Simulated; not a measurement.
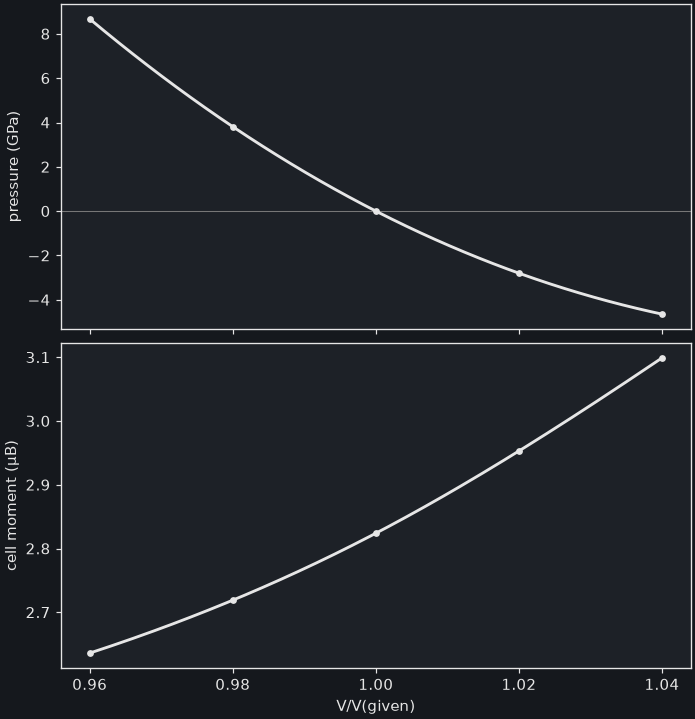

**Figure.** Pressure and cell moment against V/V(given) for MnN, space group Fm-3m (No. 225) (cell built by us, not taken from a database).

V(given) is 8.66 Å³/atom.

The pressure falls from 8.7 GPa at V/V(given) 0.96 to −4.6 GPa at 1.04, and changes sign near 1.00. The cell moment rises from 2.636 μB at V/V(given) 0.96 to 3.099 μB at 1.04. The volume at zero pressure from a fit of the pressures is 8.66 Å³/atom. The bulk modulus from that fit is 165 GPa.

How it was computed, with an electronic-structure code: periodic Kohn-Sham DFT of a crystal at fixed atoms, scaled to the stated factor times the given cell; pressure positive in compression. Level: PBE, collinear spin. The state reached is ferromagnetic.

```json
{"setting": "method", "value": "frozen-core PAW"}
{"setting": "relativity", "value": "scalar"}
{"setting": "k mesh", "value": "14×14×14"}
{"setting": "occupations", "value": "Fermi–Dirac"}
{"setting": "smearing width", "value": "0.05 eV"}
{"setting": "wave cutoff", "value": "420 eV"}
{"setting": "PAW set", "value": "soft_2"}
```

Starting cell:
```xyz
2
Lattice="0.0000 2.0534 2.0534 2.0534 0.0000 2.0534 2.0534 2.0534 0.0000" Properties=species:S:1:pos:R:3 pbc="T T T"
Mn    0.0000    0.0000    0.0000
N     2.0534    2.0534    2.0534
```

Caveats: the moment on Mn can depend on the start.

Cost: 5 timed runs behind this (inputs of 2 atoms) needed 3.5 to 12 s of wall time each (median 3.8 s), on one thread (processor not recorded). Launch command: `dft run input.yaml --threads 1 --pin off --max-ram 3072MiB --backend cpu --events-out ev --progress --plain --runs-dir out`. The program was a development build.
